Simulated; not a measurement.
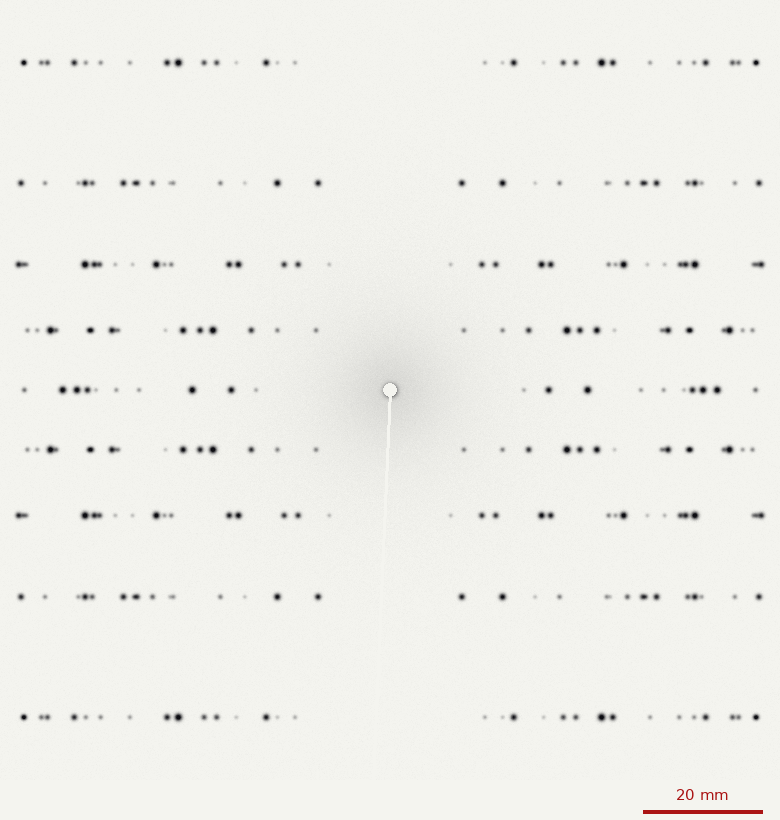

Simulated X-ray rotation photograph: Cu Kα radiation (λ = 1.5418 Å), cylindrical film of radius 57.3 mm unrolled, rotation axis vertical and normal to the beam, kinematic intensities without Lorentz or polarisation factors, the film spanning ±63° about the beam; spots down to d = 1.34 Å.

**What lattice repeat along the rotation axis do the layer lines give?**

The first layer line lies 10.1 mm from the equator, so tan ν = 0.176, sin ν = 0.174 and the period is λ/sin ν = 8.88 Å. Further lines follow at 21.2, 35.0, 55.3 mm.

The crystal is Th3Si2, space group P4/mbm (No. 127), a = 7.85 Å, c = 4.15 Å. Structure: the end point of a relaxation with DFT PBE, scalar-relativistic, plane waves, PAW.

**About which axis was it rotated?**

About [101] (or an equivalent direction), whose length in the conventional cell is 8.881 Å.

Time and hardware: a run of the PBE elastic-constant calculation behind this (10 atoms in its input) took 6.8 min on 4 threads (processor not recorded). The program was a development build.
